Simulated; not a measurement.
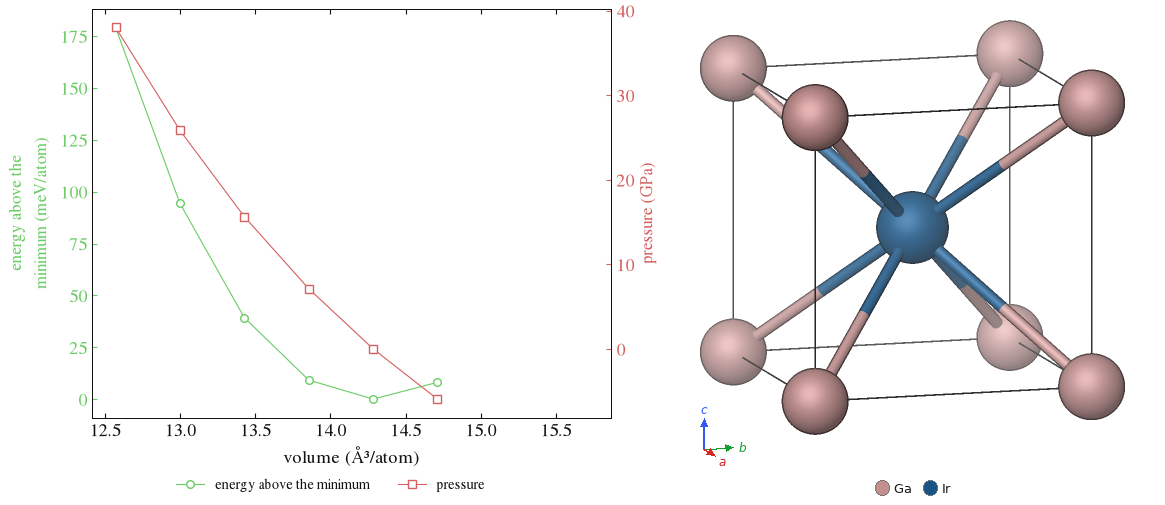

The picture above shows the energy above the minimum and pressure against volume for GaIr, space group Pm-3m (No. 221) (cell built by us, not taken from a database). The conventional cell is drawn beside the plot.

Cell as given: a = 3.057 Å, b = 3.057 Å, c = 3.057 Å, α = 90.00°, β = 90.00°, γ = 90.00°; 2 atoms.

Computed with an electronic-structure code: third-order Birch-Murnaghan fit to density functional energies at scaled volumes of the given relaxed cell, shape and atoms relaxed at each volume (as far as symmetry leaves them free); energies count from the fitted minimum; plane waves with PAW datasets, Γ-centred k mesh. Level: PBE, no spin polarisation.

- wave cutoff: 420 eV
- k mesh: 18×18×18
- occupations: Gaussian
- smearing width: 0.1 eV

The points at volume 15.141 Å³/atom and 15.712 Å³/atom are left out of the plot. What values does the calculation give there?

```
volume (Å³/atom)  energy above the minimum (meV/atom)  pressure (GPa)
          15.141                                 30.8          -10.88
          15.712                                 79.4          -16.21
```

Wall times with 2 atoms in the input, where recorded: PBE single point (7 runs), 4 to 5.2 s each; PBE cell relaxation, 24 s. They ran on one thread of Arm Neoverse V2. Each time covers all that its run computed. The hosts were shared with other jobs. The program was a development build.
